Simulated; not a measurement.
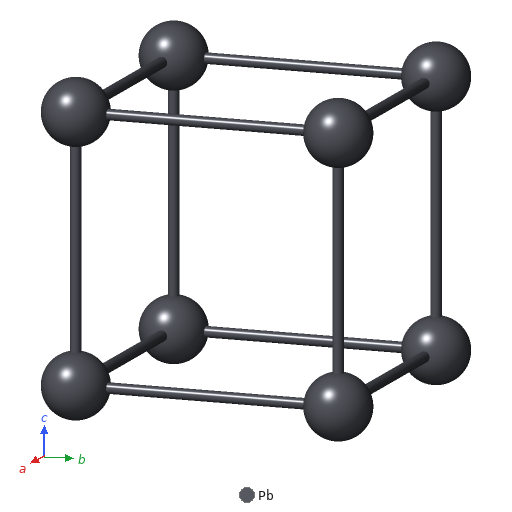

System: Pb, space group Pm-3m (No. 221). The picture shows the conventional cell.

Starting cell:
```
Pb
1.0
     3.14523    0.00000    0.00000
     0.00000    3.14523    0.00000
     0.00000    0.00000    3.14523
Pb
1
Direct
  0.00000 0.00000 0.00000
```

Method: plane-wave DFT, scalar-relativistic PAW made under PBE with cores redone for the functional, no dispersion; the given relaxed cell is scaled uniformly, energy at zero smearing counts from the unscaled cell, pressure at the given Fermi-Dirac smearing is positive in compression. Level: LDA, no spin polarisation.

- wave cutoff: 420 eV
- smearing width: 0.1 eV
- k mesh: 11×11×11

V(given) is 31.11 Å³/atom.

Describe the result: the energy change per atom and pressure against V/V(given). The V/V(given) takes the values 0.88, 0.92, 0.96, 1.00, 1.04, 1.08, 1.12.

A third-order Birch–Murnaghan fit gives V0 = 31.19 Å³/atom, B0 = 47.4 GPa and B′ = 4.9. The energy change per atom is 89.24 meV at V/V(given) 0.88 and 50.92 meV at 1.12; the lowest computed point is at V/V(given) 1.00 (0.00 meV), and no other minimum shows. The pressure falls from 8.61 GPa at V/V(given) 0.88 to −3.94 GPa at 1.12, and changes sign near 1.00.

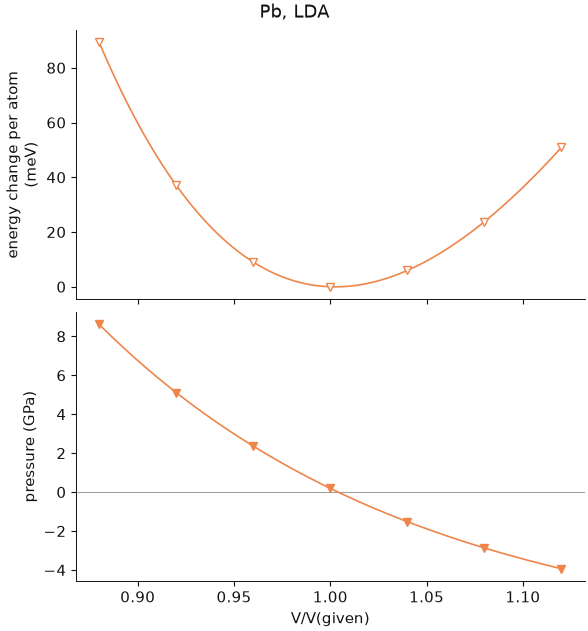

Timing: 7 timed runs behind this needed 0.77 to 1.2 s of wall time each (median 1.1 s), on 2 threads of Arm Neoverse V1. The hosts were shared, and the program was a development build.
